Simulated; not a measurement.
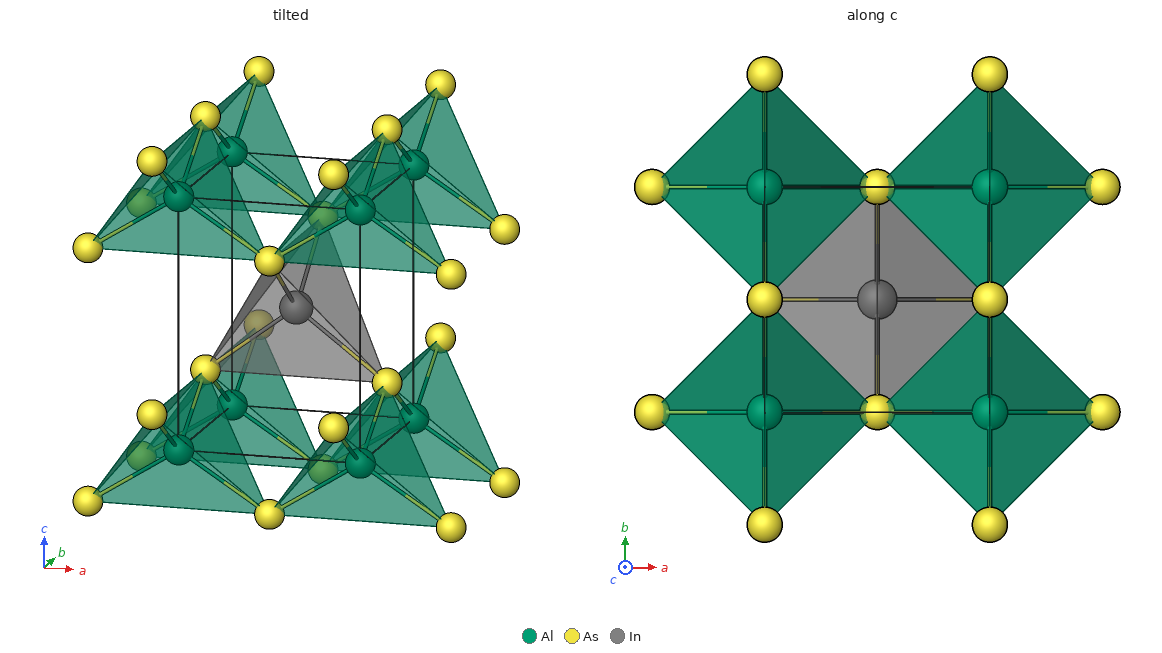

We look at a polyhedral model of the crystal slightly off an axis and along the c axis. The box is the conventional unit cell; atoms on or close to its faces, edges and corners are drawn wherever they repeat. A few atoms beyond the faces are included.

AlInAs2, space group P-4m2 (No. 115), a = 4.211 Å, b = 4.211 Å, c = 5.814 Å, α = 90.00°, β = 90.00°, γ = 90.00°. The initial geometry was a structure type filled with these elements by a generator (whether the compound takes this form wasn't checked). The cell was then strained or its atoms displaced on purpose. It was run through an electronic-structure code as a DFT input.

This one geometry was computed with an electronic-structure code (DFT, plane waves, PAW) at three levels of theory: PBE, r2SCAN and HSE06. It was relaxed with r2SCAN and then strained.

Question: Which level gives the highest pressure at this volume, and what does that say about its equilibrium volume?

Answer: Highest: PBE (1.2 GPa), which points to the largest equilibrium volume. Lowest, with the smallest volume: r2SCAN (-0.8 GPa) and HSE06 (-0.7 GPa). Levels within 0.5 GPa of each other can't be told apart.

Question: How does the band gap change with the level of theory?

Answer: PBE: a gap of 0.65 eV, direct; r2SCAN: a gap of 1.16 eV, direct; HSE06: a gap of 1.44 eV, direct.

Question: Collect the results in a table.

Answer:
| level | cutoff (eV) | k-mesh of the run's cell | gap (eV) | pressure (GPa) |
| --- | --- | --- | --- | --- |
| PBE | 420 | 6×6×4 | 0.65 | 1.2 |
| r2SCAN | 500 | 6×6×4 | 1.16 | -0.8 |
| HSE06 | 420 | 4×4×4 | 1.44 | -0.7 |

Gaps are taken on the k-mesh or band path of each run.

Wall times with 4 atoms in the input: PBE single point, 3.5 s; r2SCAN single point, 7.7 s; HSE06 single point, 65 s. They ran on 4 threads (processor not recorded). The times give a sense of scale, and aren't a controlled comparison. The program was a development build.
